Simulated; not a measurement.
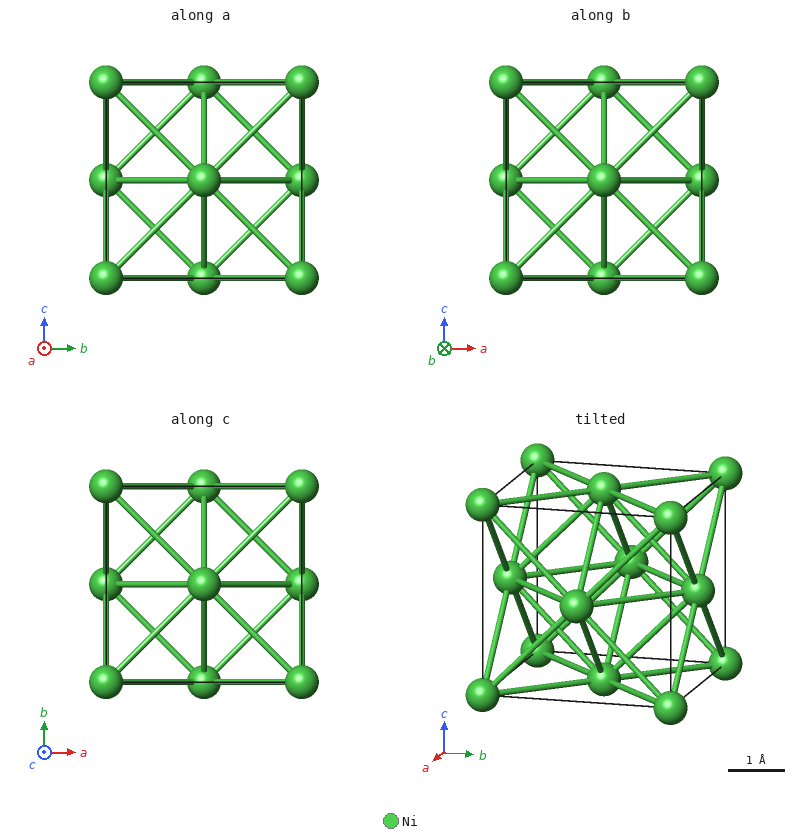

Figure: ball-and-stick view along the a axis, along the b axis, along the c axis and slightly off an axis. The conventional unit cell is outlined; an atom on or near a face, edge or corner is repeated at each equivalent position.

Lattice parameters: a = 3.5116 Å, b = 3.5116 Å, c = 3.5116 Å, α = 90.000°, β = 90.000°, γ = 90.000°.

### From the views, write a CIF in P1 with every atom of the cell.

```cif
data_structure
_symmetry_space_group_name_H-M 'P 1'
_symmetry_Int_Tables_number 1
_cell_length_a 3.5116
_cell_length_b 3.5116
_cell_length_c 3.5116
_cell_angle_alpha 90.000
_cell_angle_beta 90.000
_cell_angle_gamma 90.000
_cell_volume 43.30
loop_
_atom_site_label
_atom_site_type_symbol
_atom_site_fract_x
_atom_site_fract_y
_atom_site_fract_z
_atom_site_occupancy
Ni1 Ni 0.0000 0.0000 0.0000 1
Ni2 Ni 0.0000 0.5000 0.5000 1
Ni3 Ni 0.5000 0.0000 0.5000 1
Ni4 Ni 0.5000 0.5000 0.0000 1
```

It goes back to a structure type filled with this element by a generator (whether the element takes this form wasn't checked). This is the structure after a relaxation with DFT PBE, scalar-relativistic, plane waves, PAW.

Time and hardware: the PBE cell relaxation behind this took 17 s of wall time on one thread (processor not recorded). The program was a development build.
